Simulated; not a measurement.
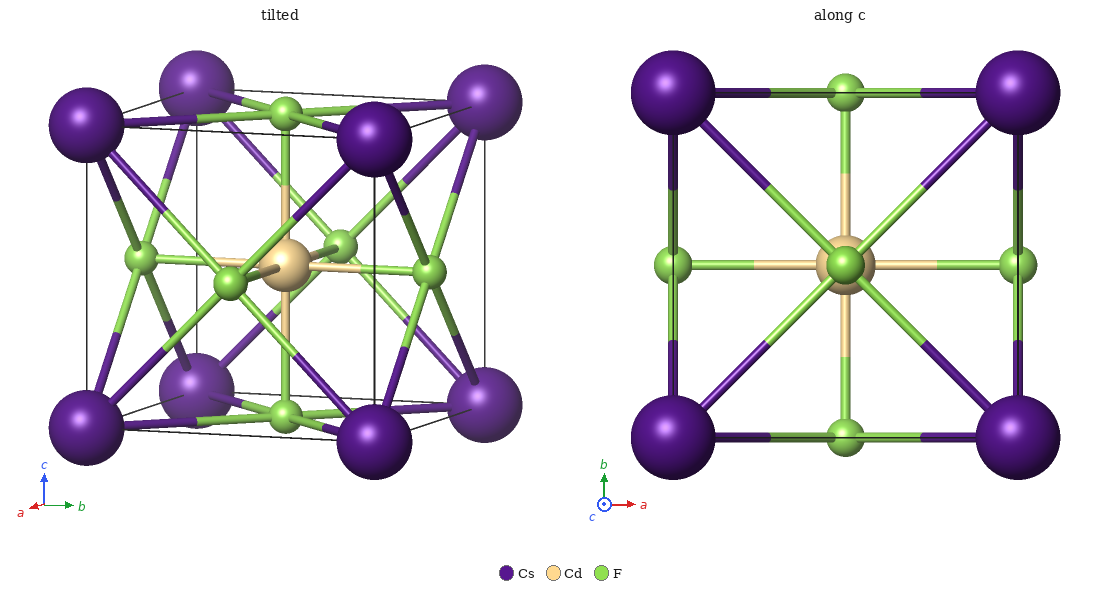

Figure: ball-and-stick view slightly off an axis and along the c axis. One unit cell is framed, with atoms on its boundary repeated.

CsCdF3, a = 4.476 Å, b = 4.476 Å, c = 4.432 Å, α = 90.00°, β = 90.00°, γ = 90.00°. Strictly the space group is P4/mmm (No. 123, within 0.01 Å). It is a distorted form of a primitive cubic structure, space group Pm-3m (No. 221) within 0.25 Å: cubic perovskite. Starting structure: a structure type filled with these elements by a generator (whether the compound takes this form wasn't checked). The cell was then strained or its atoms displaced on purpose. A calculation with the program used it as input.

This one geometry was computed with an electronic-structure code (DFT, plane waves, PAW) at three levels of theory: HSE06, r2SCAN and PBE. It was relaxed with r2SCAN and then strained.

Q: Which level gives the highest pressure at this volume, and what does that say about its equilibrium volume?

A: Highest: PBE (3.8 GPa), which points to the largest equilibrium volume. Lowest, with the smallest volume: r2SCAN (0.7 GPa). Levels within 0.5 GPa of each other can't be told apart.

Q: How does the band gap change with the level of theory?

A: PBE: a gap of 3.39 eV, indirect; r2SCAN: a gap of 4.14 eV, indirect; HSE06: a gap of 5.41 eV, indirect.

Q: Collect the results in a table.

A:
| level | cutoff (eV) | k-mesh of the run's cell | gap (eV) | pressure (GPa) |
| --- | --- | --- | --- | --- |
| HSE06 | 420 | 4×4×4 | 5.41 | 1.9 |
| r2SCAN | 500 | 6×6×6 | 4.14 | 0.7 |
| PBE | 420 | 6×6×6 | 3.39 | 3.8 |

Gaps are taken on the k-mesh, the band path or extra points of each run.

Wall time of the runs with 5 atoms in the input: PBE single point, 8.4 s; r2SCAN single point, 17 s; HSE06 single point, 2.6 min. They ran on 2 threads (processor not recorded). Launch command: `dft run input.yaml --threads 2 --pin off --max-ram 2211MiB --backend cpu --events-out ev --progress --plain --runs-dir out`. Each time covers all that its run computed. The program was a development build.
